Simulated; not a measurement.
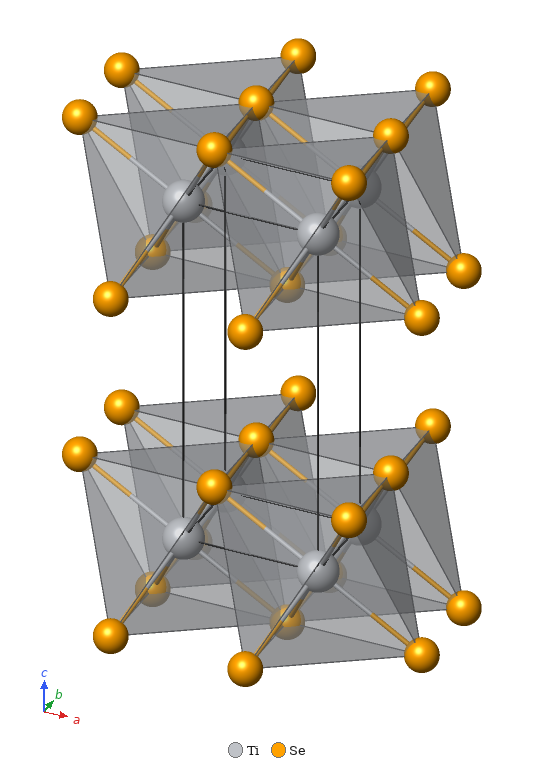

Structure drawing (polyhedral), viewed slightly off an axis. One conventional unit cell is outlined, and atoms on its boundary appear in each equivalent place. Some atoms of the next cells are drawn as well. Cell: a = 3.54 Å, b = 3.54 Å, c = 6.71 Å, α = 90.00°, β = 90.00°, γ = 120.00°.

Its origin is a structure type known for this compound. Earlier steps of the study, as a rule a relaxation of our own, may have changed the cell and positions, so they can lie some per cent off the listed ones. It went into a calculation with the program.

**Caption:**

The stoichiometry is TiSe$_{2}$. Space group P-3m1 (No. 164), lattice primitive hexagonal. Prototype: cadmium iodide (CdI₂, 1T) type. The cell comprises 1 formula unit: 1 Ti, 2 Se. The polyhedra are TiSe6 octahedra; they share edges. The Ti atoms are each bonded to six Se in an octahedral arrangement at about 2.6 Å. About every Se there are three Ti in a trigonal pyramidal arrangement at about 2.6 Å.

All computed values are from the program, DFT PBE, scalar-relativistic, plane waves, PAW. Settings: plane-wave cutoff 420 eV, a 12×12×6 mesh of k-points, Gaussian smearing of 0.05 eV, no spin polarisation.

**Classify it as metallic or gapped, with the value.**

A metal: bands cross the Fermi level.

**How are the electrons shared out in a Bader analysis?**

Ti +1.60 e; Se -0.80 e.

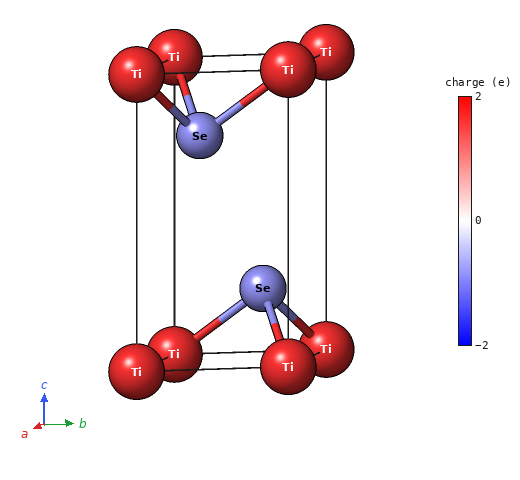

The atoms coloured by those charges. The run's cell of 3 atoms is drawn.

**Do the forces and the stress vanish for this geometry?**

Yes. All forces vanish to within 0.01 eV/Å. The pressure is 0.0 GPa, close to zero.

Run time: a run of the PBE single point behind this (3 atoms in its input) took 29 s of wall time on 2 threads of Arm Neoverse V2, with a peak memory of 0.65 GiB. The command was `dft run input.yaml --threads 2 --pin off --max-ram 2662MiB --backend cpu --events-out ev --progress --plain --runs-dir out`. The host was shared with other jobs. The program was a development build.
